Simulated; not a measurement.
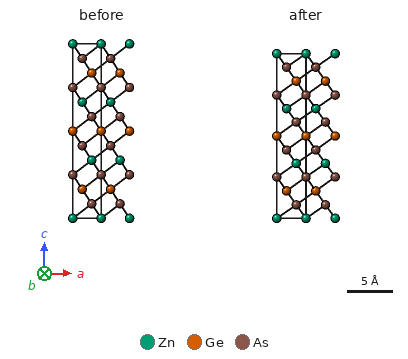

The structure of solid ZnGeAs$_{2}$ (built on the layered alpha-NaFeO2 type) before (left) and after (right) a relaxation, at one scale.

A ball-and-stick model of the conventional cell (3 times the calculation's cell), repeated 2 × 1 × 1 with one cell outlined, seen along the b axis. Lengths and directions refer to the drawn axes.

Case: layered alpha-NaFeO2 type (R-3m, No. 166).

Theory: DFT PBE, scalar-relativistic, plane waves, PAW. Set-up: plane-wave cutoff 420 eV; k-point mesh 12 × 12 × 12; occupations gaussian; smearing width 0.1 eV; no spin polarisation; cell and atoms relaxed; force threshold 0.01 eV/Å; at most 80 steps.

Describe what moved and what it gained.

The energy falls by 39.8 meV per cell of the calculation in 4 accepted moves (5 points after the start). The largest force component goes from 0.042 to 0.00014 eV/Å. The pressure goes from 0.09 to 0.00 GPa. At 1 point the geometry stayed and the basis and grid were re-selected for the new cell (energy shift of 0.2 meV per cell of the calculation at most each time). The largest moves relative to the cell, 0.028 Å, are those of As atoms. Zn and Ge stay in place. Cell: a = b 3.686 → 3.795 Å (+3.0 %), c 19.625 → 18.529 Å (−5.6 %). Volume +0.1 %. Some distances before and after: As–Zn 2.685 → 2.665 Å, As–Ge 2.683 → 2.696 Å. Bond angles that change, for instance: Zn–As–Zn 86.7° → 90.8°, As–Zn–As 93.3° → 89.2°, As–Zn–As 86.7° → 90.8°. The space group stays R-3m (No. 166). Cost: 3.3 min on 1 thread of Arm Neoverse V1, with other jobs on the host, peak memory 0.65 GiB.
